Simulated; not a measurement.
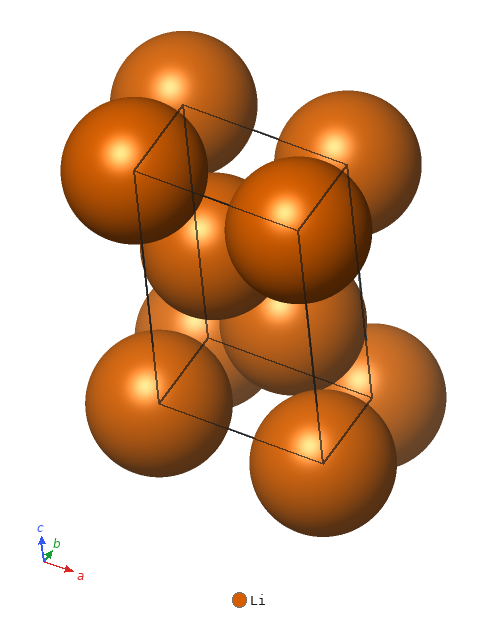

The structure above is drawn in space-filling style and viewed slightly off an axis. The lines enclose the unit cell; boundary atoms appear with their images.

Li, a = 3.044 Å, b = 4.364 Å, c = 5.257 Å, α = 114.53°, β = 105.88°, γ = 90.00°. Strictly the space group is Fmmm (No. 69, within 0.01 Å). It is a distorted form of a face-centred cubic structure, space group Fm-3m (No. 225) within 0.25 Å: face-centred cubic (Cu type). The model was built from a structure type filled with this element by a generator (whether the element takes this form wasn't checked). Earlier steps of the study may have refined or changed the cell and positions. It was run through an electronic-structure code as a DFT input.

This one geometry was computed with an electronic-structure code (DFT, plane waves, PAW) at three levels of theory: r2SCAN, PBE and PBEsol.

Q: How does the band gap change with the level of theory?

A: All levels give a metal.

Q: Collect the results in a table.

A:
| level | cutoff (eV) | k-mesh of the run's cell | gap (eV) | pressure (GPa) |
| --- | --- | --- | --- | --- |
| r2SCAN | 500 | 12×12×16 | metal | 0.5 |
| PBE | 420 | 12×12×16 | metal | 0.0 |
| PBEsol | 420 | 12×12×16 | metal | 0.0 |

Gaps are taken on the k-mesh, the band path or extra points of each run.

Wall times with 3 atoms in the input: PBE single point, 1.7 min; PBEsol single point, 1.8 min; r2SCAN single point, 5.7 min. They ran on one thread of Arm Neoverse V2. Launch command: `dft run input.yaml --threads 1 --pin off --max-ram 2560MiB --backend cpu --events-out ev --progress --plain --runs-dir out`. Each time covers all that its run computed. The hosts were shared, and the program was a development build.
